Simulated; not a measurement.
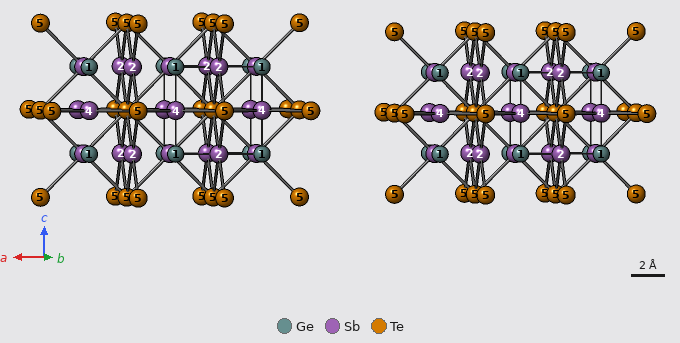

Two geometries of crystalline GeSb3Te (a generated structure, set up in Pm-3m) (coarse preliminary run), drawn at one scale. One is the start of a relaxation, the other its converged end. A ball-and-stick model of the cell of the calculation, repeated 2 × 1 × 1 with one cell outlined, seen from a free direction.

Theory: DFT PBE, scalar-relativistic, plane waves, PAW. (plane-wave cutoff 420 eV; k-point mesh 4 × 4 × 4; occupations gaussian; smearing width 0.1 eV; no spin polarisation; cell and atoms relaxed; force threshold 0.04 eV/Å; at most 70 steps)

Which of the two is the end point?

Answer. The left one is the relaxed one. No atom moves by more than 0.005 Å relative to the cell. The drawn cell changes as follows: a = b = c 4.988 → 5.345 Å (+7.2 %); the volume changes by +23.1 %. Among the contacts that change: Sb–Te 3.527 → 3.779 Å, Ge–Sb 2.494 → 2.672 Å. The space group stays Pm-3m (No. 221). The energy falls by 1.176 eV per cell of the calculation in 3 accepted moves (4 points after the start). All forces vanish by symmetry, so only the cell relaxes. Pressure: 15.47 GPa at the start and 0.17 GPa at the end. At 1 point the geometry stayed and the basis and grid were re-selected for the new cell (energy shift of 8.9 meV per cell of the calculation at most each time). Cost: 30 s on 1 thread of Intel(R) Xeon(R) Processor @ 2.70GHz, with other jobs on the host, peak memory 0.46 GiB.
